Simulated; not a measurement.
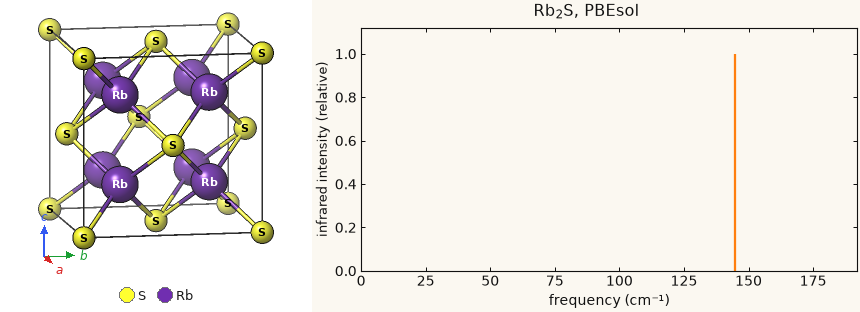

Method: infrared-active and silent optical phonons at the zone centre of an insulator with atoms at rest in the given cell, intensity summed over the level, zero macroscopic field, imaginary frequencies are negative; PAW. Level: PBEsol, no spin polarisation.

wave cutoff 420 eV; k mesh 6×6×6; occupations fixed; pressure 0 GPa.

Structure:
```yaml
crystal:
  lattice:
    - [0.00000, 3.84000, 3.84000]
    - [3.84000, 0.00000, 3.84000]
    - [3.84000, 3.84000, 0.00000]
  atoms:
    - { symbol: S, position: [0.00000, 0.00000, 0.00000] }
    - { symbol: Rb, position: [0.25000, 0.25000, 0.25000] }
    - { symbol: Rb, position: [0.75000, 0.75000, 0.75000] }
```

Infrared spectrum of the zone-centre phonons for Rb₂S, space group Fm-3m (No. 225) (cell built by us, not taken from a database). The spectrum is scaled to its strongest line. These are zero-field (TO) frequencies; inactive modes don't show. The conventional cell is drawn beside the plot.

The strongest infrared line is at 144.7 cm⁻¹, the only infrared-active level.

The PBEsol phonon run behind this took 38 s (wall time) on one thread (processor not recorded). The command was `dft run input.yaml --threads 1 --pin off --max-ram 1228MiB --backend cpu --events-out ev --progress --plain --runs-dir out`. The program was a development build.
